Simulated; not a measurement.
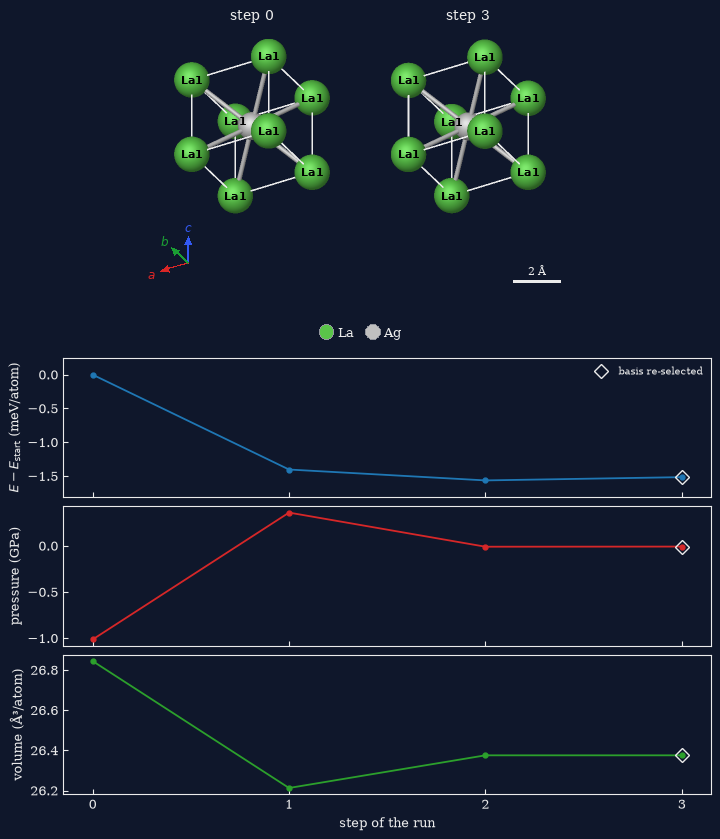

First and last geometry of a relaxation of crystalline LaAg (a generated structure, set up in Pm-3m), with the history of the run. A ball-and-stick model of the cell of the calculation, seen from a free direction.

Level of theory: DFT PBEsol, scalar-relativistic, plane waves, PAW. Settings: plane-wave cutoff 420 eV; k-point mesh 8 × 8 × 8; occupations gaussian; smearing width 0.05 eV; no spin polarisation; cell and atoms relaxed; force threshold 0.005 eV/Å; at most 80 steps.

**Did the run converge, and what did it change?**

It converged. After 2 accepted moves (3 points after the start) the energy has fallen by 1.5 meV per atom. All forces vanish by symmetry, so only the cell relaxes. Pressure: −1.01 GPa at the start and −0.01 GPa at the end. The SCF was repeated once at an unchanged geometry on a basis and grid sized afresh for the cell, which shifted the energy by less than 0.05 meV per atom at most. No atom moves by more than 0.005 Å relative to the cell. Cell: a = b = c 3.772 → 3.750 Å (−0.6 %). Volume −1.7 %. Some distances before and after: Ag–La 3.267 → 3.248 Å. The space group stays Pm-3m (No. 221). The run took 1.6 s on 8 threads of Arm Neoverse V2, with other jobs on the host, peak memory 0.32 GiB.
